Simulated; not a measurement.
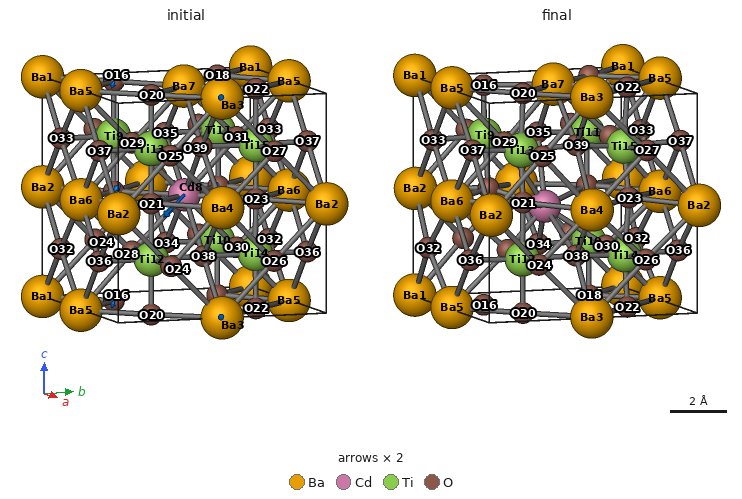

The structure of a defect cell of composition Ba7CdTi7O24 (cell charge −1) before (left) and after (right) a relaxation, at one scale. The blue arrows give the displacements, magnified 2 times.

A ball-and-stick model of the cell of the calculation (origin shifted), seen slightly off an axis.

Theory: DFT, PBEsol, PAW, plane waves. Set-up: plane-wave cutoff 420 eV; k-point mesh 1 × 1 × 1; mesh shifted by (0.25, 0.25, 0.25); collinear spin; atoms relaxed in a fixed cell; force threshold 0.03 eV/Å; at most 80 steps.

### Describe what moved and what it gained.

The energy falls by 2.140 eV per cell of the calculation in 9 geometry steps. Largest force component: 2.6 eV/Å at the start, 0.013 eV/Å at the end. The Cd atom moves most: 0.69 Å along [−2 −1 −2]. Largest moves by element: Cd 0.69 Å, O 0.19 Å, Ba 0.15 Å, Ti 0.13 Å. The cell stays as it was. Among the contacts that change: Cd–O 2.799 → 3.543 Å, Cd–O 2.818 → 3.434 Å, Cd–O 2.800 → 2.238 Å, Ba–Cd 4.011 → 3.516 Å. Among the angles between lasting bonds that change: Ba–O–Ti 88.9° → 98.5°, Ti–O–Ti 179.4° → 170.0°, Ti–O–Ti 178.6° → 169.4°. The program noted that the starting moments weren't kept. The run took 19 s on 1 × NVIDIA GB300 Max-Q with 8 threads of Arm Neoverse-V2, peak memory 2 GiB.

Limits of the set-up: the periodic images lie only 7.9 Å apart, so the values are limited by the cell's size; the cell is charged, on a uniform background, and energies carry no finite-size correction.
